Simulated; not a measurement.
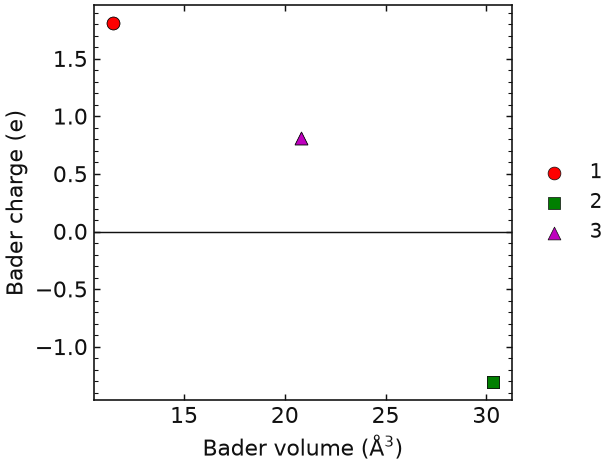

Bader charges of the atoms (positive: electrons lost), against the volumes of their basins.

System: KTiS$_{2}$, space group R-3m (No. 166), 8 atoms in the cell, a structure borrowed from another compound; a = 3.59 Å, b = 6.21 Å, c = 8.60 Å, α = 103.94°, β = 90.00°, γ = 90.00°.

Method: DFT with r2SCAN, PAW plane waves, U = 3.88 eV, J = 0.41 eV on Ti d, spin-polarised, 5×3×2 k mesh, 500 eV cutoff, Fermi-Dirac smearing of 0.023 eV.

Question: Which number is which element?

Answer: 1 is Ti; 2 is S; 3 is K. The Bader charges are Ti +1.81 e, K +0.81 e and S −1.31 e.

The structure was built from a prototype or by substitution, so it need not be a known phase. The atoms aren't at rest in this cell (largest force 2.0 eV/Å), so the relaxed material can differ. The cell is at −5 GPa in this functional.

Cost: the run behind this (8 atoms in its input) took 7.1 min (wall time) on one thread (processor not recorded). The program was a development build.
